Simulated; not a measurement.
System: ZnO.

Input file:

```
crystal:
  lattice:
    - [0.0, 2.2763938208, 2.2763938208]
    - [2.2763938208, 0.0, 2.2763938208]
    - [2.2763938208, 2.2763938208, 0.0]
  atoms:
    - { symbol: Zn, position: [0.0, 0.0, 0.0] }
    - { symbol: O, position: [0.25, 0.25, 0.25] }
kpoints:
  mp_grid: { grid: [4, 4, 4] }
hamiltonian:
  xc: hse06
scf:
  occupations: { method: fixed }
  n_extra_bands: 4
output:
  forces: true
  stress: true
  eigenvalues: true
  write_density: true
  write_potential: true
  elf: true
  volumetric_format: npy
```

Run with:

```sh
dft run input.yaml --threads 4 --pin off --max-ram 3686MiB --backend cpu --events-out ev --progress --plain --runs-dir out
```

Below, planes, directions and counts refer to the conventional cell (a = 4.55 Å, b = 4.55 Å, c = 4.55 Å, α = 90.00°, β = 90.00°, γ = 90.00°).

Space group F-43m; started from the zincblende prototype, which need not be the ambient phase.

Level of theory: DFT, HSE06, plane waves, PAW.

Predict the valence pseudo-density and electron localisation function between the atoms.

Answer. Zn–O (1.97 Å): ρ is about 0.6 e/Å³ halfway; the ELF peaks at about 0.85 in the valence shell of O, 0.6 Å from its nucleus, and is about 0.25 at the midpoint: no shared electron pair shows on this line.

Metal or insulator at this level of theory?

Answer. It is gapped, with a Kohn–Sham gap of 2.4 eV at the computed k-points, an upper bound to the gap of this method.

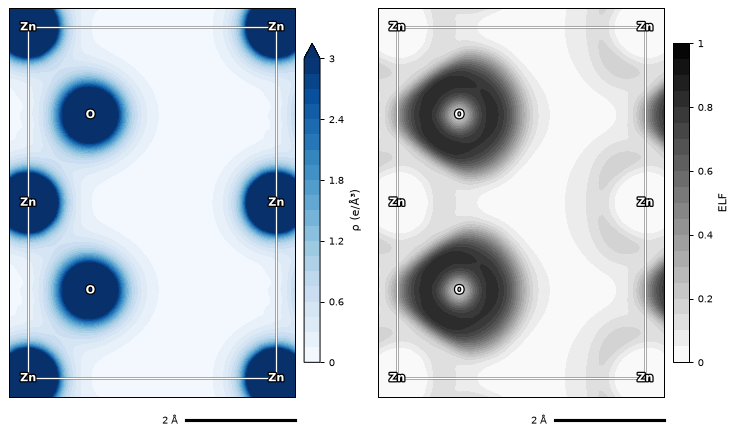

Computed valence pseudo-density and electron localisation function on the (011) plane of the conventional cell, in this order. 

The HSE06 single point behind this (2 atoms in its input) took 4.9 s (wall time) on 4 threads (processor not recorded). The program was a development build.
